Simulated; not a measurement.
## Electronic structure of FeCo₄ in real space

```
Fe Co
1.0
     2.49533    0.00000    0.00000
    -1.24767    2.16102    0.00000
     0.00000    0.00000   20.51724
Fe Co
2 8
Direct
  0.33333 0.66667 0.25000
  0.66667 0.33333 0.75000
  0.33333 0.66667 0.04953
  0.33333 0.66667 0.45047
  0.33333 0.66667 0.64702
  0.33333 0.66667 0.85298
  0.66667 0.33333 0.14702
  0.66667 0.33333 0.35298
  0.66667 0.33333 0.54953
  0.66667 0.33333 0.95047
```

Space group P6₃/mmc; a structure generated by program, which may or may not match a known phase; computed pressure about −10 GPa in this cell; spin-polarised.

Level of theory: DFT PBEsol, scalar-relativistic, plane waves, PAW.

In a PAW calculation such maps are meaningful between the atoms, not at the nuclei.

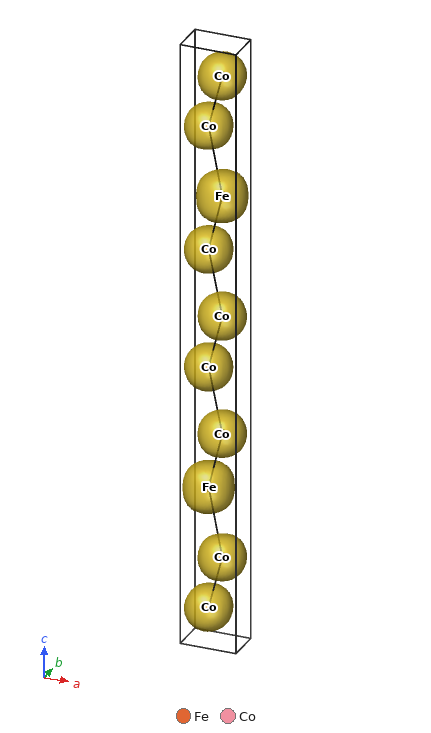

Figure 1. Isosurfaces of the spin density (up minus down) at +0.1 (yellow) and −0.1 e/Å³ (cyan), seen slightly off an axis. Sticks mark near contacts.

Question: Where is the spin, and how is it ordered?

Answer: The largest spin moments sit on Fe: +2.4 μB (×2); Co: +1.7 μB (×8) in one cell of 10 atoms: parallel moments (a ferromagnetic arrangement) in this solution. The cell of the calculation (10 atoms) carries 17.8 μB of net spin moment. Only one sign reaches the isovalue.

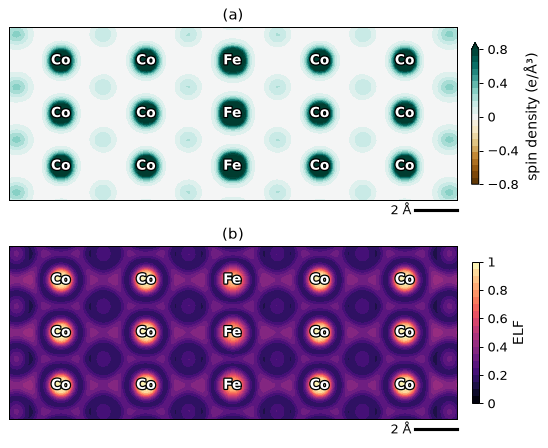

Figure 2. (a) spin density (up minus down); (b) ELF on the (11̄0) plane of the conventional cell.

Question: Interpret the plot.

Answer: The section cuts through Fe and Co sites.
Atoms just off the plane (Fe, 0.7 Å away and Co, 0.7 Å away) can leave unmarked features too.
Fe–Fe (2.50 Å): the ELF is about 0.25 at the midpoint (no localised pair shows between them).
The features right at Fe and Co lie inside the PAW spheres, where the map follows smoothed inner orbitals and isn't to be read closely.

Question: Metal or insulator at this level of theory?

Answer: It is metallic or semimetallic at this level of theory: no gap opens.

Question: Which way does charge flow, and how much by Bader's partition?

Answer: Very little charge moves. Bader charges: Fe +0.09 and Co −0.02 e.

Cost: the PBEsol single point behind this (10 atoms in its input) took 9.6 min on one thread of Intel Xeon at 2.7 GHz, with a peak memory of 1.9 GiB. The command was `dft run input.yaml --threads 1 --pin off --max-ram 2560MiB --backend cpu --events-out ev --progress --plain --runs-dir out`. The host was shared with other jobs. The program was a development build.
